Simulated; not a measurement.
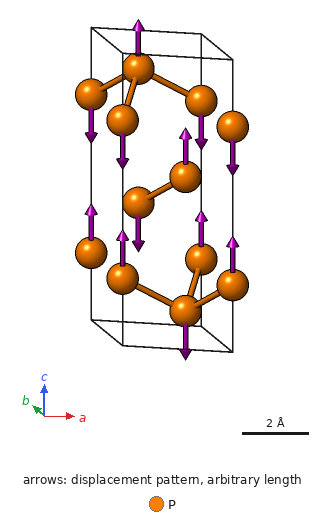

Lattice vibrations of solid P (a generated structure), space group R-3m (No. 166), at the zone centre. The optical levels lie at 263 (×2), 372 cm⁻¹. One mode is drawn. The purple arrows give the relative displacements of the atoms. A ball-and-stick model of the conventional cell (3 times the calculation's cell), seen slightly off an axis. Lengths and directions refer to the drawn axes.

Level of theory: DFT PBE, scalar-relativistic, plane waves, PAW. Settings: plane-wave cutoff 420 eV; k-point mesh 21 × 21 × 21; occupations fermi dirac; smearing width 0.15 eV; no spin polarisation.

The frequencies depend somewhat on the k-mesh and the smearing.

Question: Which of these frequencies is the drawn mode's?

Answer: The level at 372 cm⁻¹. This is the A₁g mode, the highest optical level, Raman-active by symmetry. All motion is along c; atoms of one kind move against one another, with no net shift of their sublattice.

The PBE phonon run behind this took 3.3 min (wall time) on one thread of Arm Neoverse V2, with a peak memory of 1.8 GiB. Launch command: `dft run input.yaml --threads 1 --pin off --max-ram 2048MiB --backend cpu --events-out ev --progress --plain --runs-dir out`. The host was shared, and the program was a development build.
